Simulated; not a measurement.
Input

```
crystal:
  lattice:
    - [2.7751413956, 0.0, 0.0]
    - [0.0, 2.7751413956, 0.0]
    - [0.0, 0.0, 2.7751413956]
  atoms:
    - { symbol: Al, position: [0.0, 0.0, 0.0] }
hamiltonian:
  xc: pbe
  pseudopotentials: { kind: paw }
kpoints:
  mp_grid: { grid: [10, 10, 10] }
scf:
  occupations: { method: fermi_dirac, width: 0.05 }
output:
  forces: true
  stress: true
  eigenvalues: true
  write_density: true
  write_potential: true
  elf: true
  volumetric_format: npy
```

Command:

```sh
dft run input.yaml --threads 2 --pin off --max-ram 5632MiB --backend cpu --events-out ev --progress --plain --runs-dir out
```

Below, planes, directions and counts refer to the conventional cell (a = 2.78 Å, b = 2.78 Å, c = 2.78 Å, α = 90.00°, β = 90.00°, γ = 90.00°).

Space group Pm-3m; a generated structure, not necessarily the stable one; computed pressure about −3 GPa in this cell.

Computed with Kohn-Sham DFT of a periodic cell, PBE, built-in PAW.

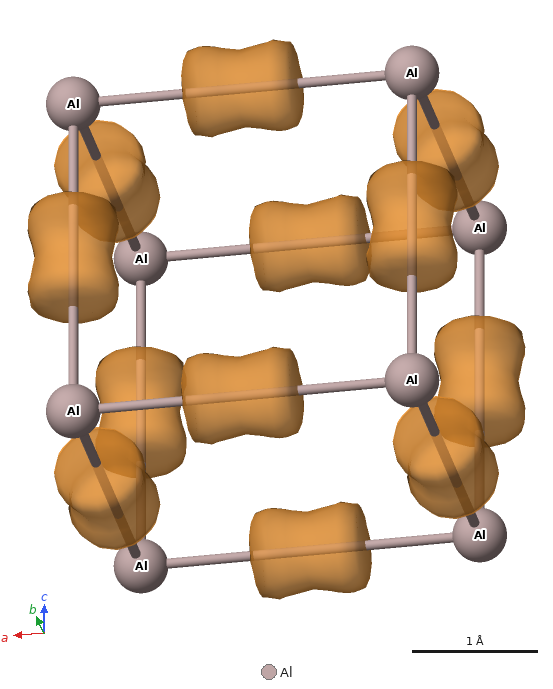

Al. Isosurface of the electron localisation function at 0.75 (orange), seen at an oblique angle. Only the valence region is drawn (cores and ρ < 0.01 e/Å³ removed). Sticks mark near contacts.

Core electrons are frozen (PAW), and the valence fields are smoothed inside the atomic spheres.

Describe the localisation domains.

The surface consists of three regions between bonded Al–Al atoms, counted in one cell of 1 atoms. Any copies at cell faces, edges or corners count once.

Values along some short contacts:
Al–Al (2.78 Å): the ELF peaks at about 0.80 between the atoms.

Does the calculation make it a metal, or give it a gap?

It is gapless in this calculation (a metal or semimetal).
